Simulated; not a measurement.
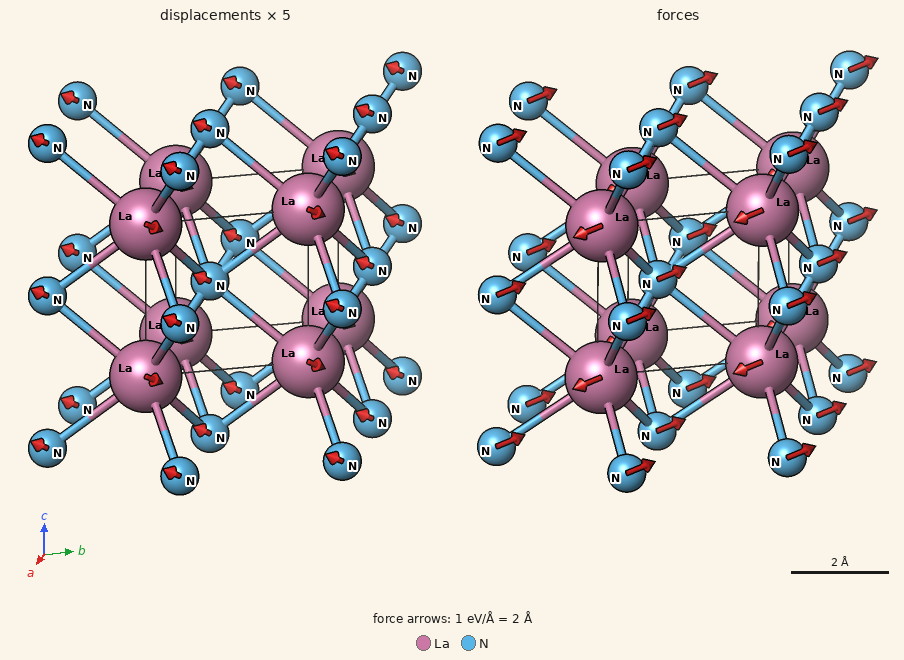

Left: solid LaN (built on the WC type), with red arrows for the displacements applied to it (without the part that the change of the cell carries along). Right: the displaced structure with the computed forces. Besides, the cell is strained by −0.3 % along [2 −2 −3], −1.7 % along [2 3 −1], none along the third axis (volume −2.0 %). The picture is a ball-and-stick view of the cell of the calculation, seen slightly off an axis.

Method: DFT PBE, scalar-relativistic, plane waves, PAW. Set-up: plane-wave cutoff 420 eV; k-point mesh 12 × 12 × 10; occupations gaussian; smearing width 0.05 eV; no spin polarisation.

> Describe the distortion and the response.

Atoms are displaced by 0.10 Å relative to the cell: La 0.10 Å along [−1 3 −2], N 0.10 Å along [1 −3 2]. No relaxation follows. The energy rises by 14.8 meV per atom. The pressure goes from 0.0 to 3.3 GPa. The principal stresses (compression positive) are 4.6 GPa roughly along [3 3 1], 3.2 GPa along [0 1 −2], 2.1 GPa along [2 −1 −1]. The largest forces, 0.37 eV/Å, act on La and N; on the N atom it points along [−1 3 1]. The forces mostly point back along the displacements (cosine −0.78). The metal becomes gapped: the gap on the k-mesh opens to 0.07 eV. Some distances before and after: La–N 2.623 → 2.429 to 2.741 Å. The space group (tolerance 0.01 Å) goes from P-6m2 (No. 187) to P1 (No. 1).

Wall time of the runs with 2 atoms in the input: PBE single point, 12 s; PBE cell relaxation, 20 s. They ran on 2 threads of Arm Neoverse V2. Launch command: `dft run input.yaml --threads 2 --pin off --max-ram 2662MiB --backend cpu --events-out ev --progress --plain --runs-dir out`. Each time covers all that its run computed. The hosts were shared with other jobs. The program was a development build.
